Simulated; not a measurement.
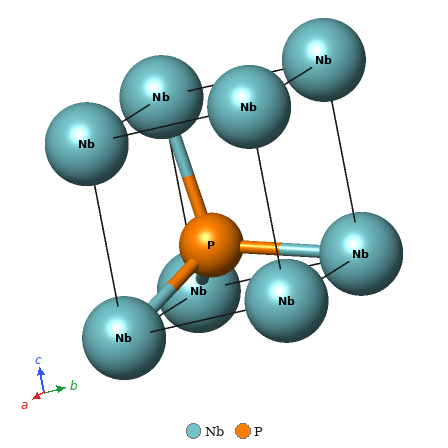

System: NbP, space group F-43m (No. 216) (cell built by us, not taken from a database). The picture shows the cell.

Starting cell:
```
CELL_PARAMETERS angstrom
0.00000 2.78513 2.78513
2.78513 0.00000 2.78513
2.78513 2.78513 0.00000
ATOMIC_POSITIONS crystal
Nb 0.00000 0.00000 0.00000
P 0.25000 0.25000 0.25000
```

Computed with an electronic-structure code: several magnetic starts of one crystal ranked with cell and atoms relaxed in each order, signs over the magnetic atoms (u up, d down), a propagation vector with a half doubling the cell with reversed moments; plane-wave DFT of a periodic cell. Level: r2SCAN.

| setting | value |
| --- | --- |
| cell charge | 0 e |
| exact exchange fraction | 0 |
| potentials | PAW default |
| wave cutoff | 500 eV |
| k mesh | 14x14x14 |
| occupation rule | Gaussian |
| occupation width | 0.1 eV |

The k mesh is that of the cell as given; doubled cells use half as many points along the doubled vectors; key: 1 = non-magnetic; 2 = parallel large; 3 = antiferromagnetic doubled q=(0 0 1/2).

Predict the energy above the lowest of each magnetic start.

No. 2 ended non-magnetic. Among these starts the lowest is no. 3; the next, no. 1, is 8.734 meV/atom higher.

```csv
magnetic start,energy above the lowest (meV/atom),largest site moment (μB),final order
no. 1,8.734,0.000,non-magnetic
no. 2,8.734,0.000,non-magnetic
no. 3,0.000,0.378,antiferromagnetic
```

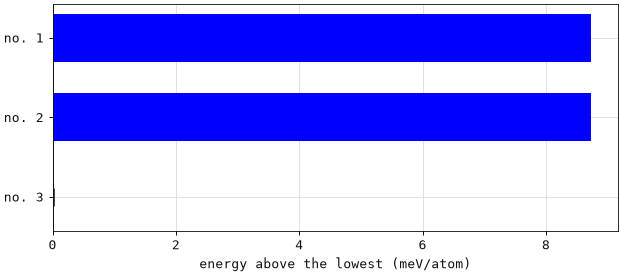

Note: in some of the runs the starting moments died away; the state may not be the lowest.

Run times: 3 timed runs behind this (r2SCAN cell relaxation; inputs of 2 to 4 atoms) needed 11 s to 2.7 min of wall time each, on one thread of AMD EPYC 9R45 (Zen 5). Launch command: `dft run input.yaml --threads 1 --pin off --max-ram 2560MiB --backend cpu --events-out ev --progress --plain --runs-dir out`. The hosts were shared, and the program was a development build.
